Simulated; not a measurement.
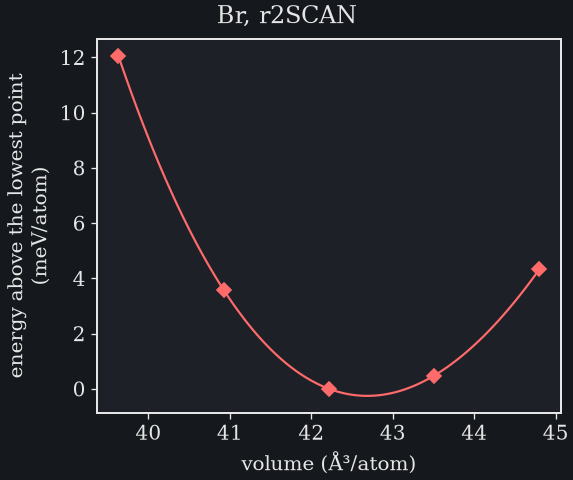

Plotted: energy above the lowest point against volume for Br, space group Fd-3m (No. 227) (one of a set of cubic test structures, which need not be the stable phase).

Computed with a development build: equation of state of a cubic crystal from periodic Kohn-Sham density functional theory without spin, third-order Birch-Murnaghan fit to the free energies; pressure corrected for the finite basis. Level: r2SCAN.

- structure type: diamond
- atoms in cell: 2
- space group number: 227
- lattice centring: face-centred primitive
- k mesh: 9×9×9
- occupation method: Fermi–Dirac
- occupation width: 0.1 eV
- wave cutoff: 700 eV
- datasets: hard PAW
- density tolerance: 1e−09 eV
- bands: 21
- density cutoff ratio: 4
- search for lower states: default
- xc grid level: 2

From this curve and the settings, what does the calculation give for the pressure at the same points?

The pressure falls from 1.392 GPa at volume 39.63 Å³/atom to −0.660 GPa at 44.80 Å³/atom, and changes sign near 42.7 Å³/atom.

| volume (Å³/atom) | pressure (GPa) |
| --- | --- |
| 39.63 | 1.392 |
| 40.92 | 0.730 |
| 42.22 | 0.180 |
| 43.51 | −0.280 |
| 44.80 | −0.660 |

Limits of the calculation: cubic model structure, not the ambient form; no spin polarisation, a magnetic state may lie lower; pseudopotentials made with PBE, not this functional.
